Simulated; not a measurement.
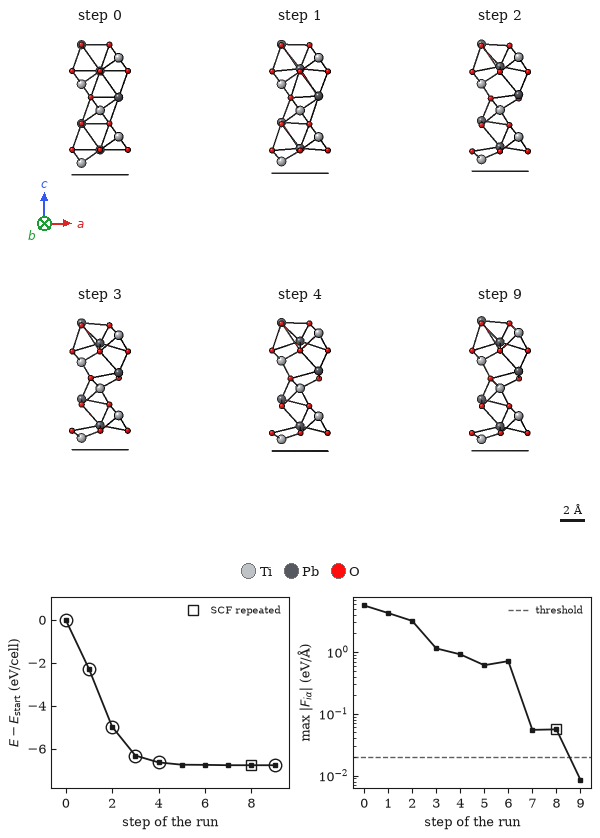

Frames of a relaxation of a slab of composition TiPbO3 (cut from the Pm-3m phase), marked on the history of the run. A ball-and-stick model of the cell of the calculation, outlined in the plane, without the vacuum (origin shifted), seen along the b axis.

The slab is the (1 1 1) face of TiPbO3.

Theory: DFT PBEsol, scalar-relativistic, plane waves, PAW. (plane-wave cutoff 420 eV; k-point mesh 6 × 6 × 1; occupations gaussian; smearing width 0.05 eV; no spin polarisation; dipole correction; atoms relaxed in a fixed cell; force threshold 0.02 eV/Å; at most 60 steps)

**What happens along the run?**

After 8 accepted moves (9 points after the start) the energy has fallen by 6.766 eV per cell of the calculation. Largest force component: 5.6 eV/Å at the start, 0.0086 eV/Å at the end. 1 step only repeated the SCF at the same geometry. The atom that moves furthest relative to the structure's centre is a Pb atom (0.68 Å along the normal (+c)). By element the largest moves are Pb 0.68 Å, O 0.36 Å, Ti 0.35 Å. The cell doesn't change. Some distances before and after: O–Pb 2.771 → 3.543 Å, O–Pb 2.771 → 3.419 Å, O–Pb 2.771 → 3.354 Å, O–Pb 2.771 → 2.277 Å. Bond angles that change, for instance: Ti–O–Ti 180.0° → 154.4°, O–Ti–O 90.0° → 111.0°, O–Ti–O 180.0° → 161.9°. From step 0 to 1: a Pb atom moves most (0.19 Å), energy −2.279 eV per cell of the calculation. From step 1 to 2: a Pb atom moves most (0.20 Å), energy −2.697 eV per cell of the calculation. From step 2 to 3: a Pb atom moves most (0.20 Å), energy −1.340 eV per cell of the calculation. From step 3 to 4: O atoms move most (0.19 Å), energy −0.318 eV per cell of the calculation. From step 4 to 9: a Pb atom moves most (0.16 Å), energy −0.132 eV per cell of the calculation.

```json
{"step": "0", "E − E(0), meV/atom": "0.00", "largest force component, eV/Å": "5.6478", "note": ""}
{"step": "1", "E − E(0), meV/atom": "-91.15", "largest force component, eV/Å": "4.2598", "note": ""}
{"step": "2", "E − E(0), meV/atom": "-199.02", "largest force component, eV/Å": "3.1816", "note": ""}
{"step": "3", "E − E(0), meV/atom": "-252.61", "largest force component, eV/Å": "1.1416", "note": ""}
{"step": "4", "E − E(0), meV/atom": "-265.34", "largest force component, eV/Å": "0.9141", "note": ""}
{"step": "5", "E − E(0), meV/atom": "-269.66", "largest force component, eV/Å": "0.6101", "note": ""}
{"step": "6", "E − E(0), meV/atom": "-269.94", "largest force component, eV/Å": "0.7096", "note": ""}
{"step": "7", "E − E(0), meV/atom": "-270.60", "largest force component, eV/Å": "0.0549", "note": ""}
{"step": "8", "E − E(0), meV/atom": "-270.61", "largest force component, eV/Å": "0.0559", "note": "same geometry, SCF repeated"}
{"step": "9", "E − E(0), meV/atom": "-270.63", "largest force component, eV/Å": "0.0086", "note": ""}
```

Cost: the PBEsol relaxation behind this (25 atoms in its input) took 5.5 min (wall time) on 4 threads of Arm Neoverse V2, with a peak memory of 2.2 GiB. The command was `dft run input.yaml --threads 4 --pin off --max-ram 9216MiB --backend cpu --events-out ev --progress --plain --runs-dir out`. The host was shared with other jobs. The program was a development build.
